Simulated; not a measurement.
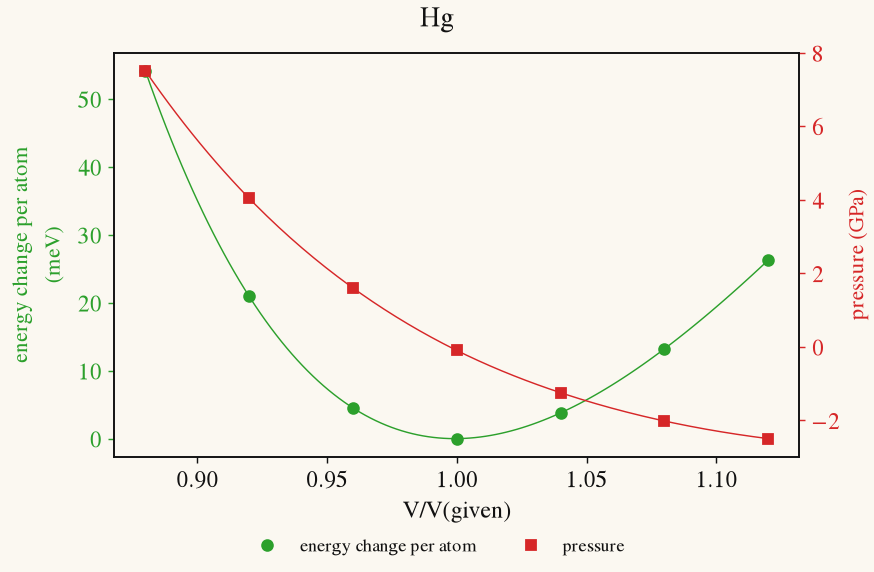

The plot gives the computed energy change per atom and pressure against V/V(given) for Hg, space group Fm-3m (No. 225).

Starting cell:
```yaml
crystal:
  lattice:
    - [0.00000, 2.26933, 2.26933]
    - [2.26933, 0.00000, 2.26933]
    - [2.26933, 2.26933, 0.00000]
  atoms:
    - { symbol: Hg, position: [0.00000, 0.00000, 0.00000] }
```

Calculation: plane-wave DFT, scalar-relativistic PAW made under PBE with cores redone for the functional, no dispersion; the given relaxed cell is scaled uniformly, energy at zero smearing counts from the unscaled cell, pressure at the given Fermi-Dirac smearing is positive in compression. Level: PBEsol, no spin polarisation.

| setting | value |
| --- | --- |
| wave cutoff | 420 eV |
| smearing width | 0.1 eV |
| k mesh | 13×13×13 |

V(given) is 23.37 Å³/atom.

Question: What equilibrium volume and bulk modulus follow from the curve?

Answer: A third-order Birch–Murnaghan fit gives V0 = 23.36 Å³/atom, B0 = 35.5 GPa.

Question: Read off the course of the pressure.

Answer: It falls from 7.51 GPa at V/V(given) 0.88 to −2.50 GPa at 1.12, and changes sign near 1.00.

The computed values:

| V/V(given) | energy change per atom (meV) | pressure (GPa) |
| --- | --- | --- |
| 0.88 | 54.13 | 7.51 |
| 0.92 | 20.92 | 4.04 |
| 0.96 | 4.51 | 1.60 |
| 1.00 | 0.00 | −0.10 |
| 1.04 | 3.81 | −1.25 |
| 1.08 | 13.18 | −2.02 |
| 1.12 | 26.28 | −2.50 |

Run times: 7 timed runs behind this (PBEsol equation of state) took 1.1 to 1.2 s of wall time each (median 1.1 s), on 2 threads of Intel Xeon Platinum 8488C (Sapphire Rapids). Launch command: `dft run input.yaml --threads 2 --pin off --max-ram 5120MiB --backend cpu --events-out ev --progress --plain --runs-dir out`. The hosts were shared, so the times are rough. The program was a development build.
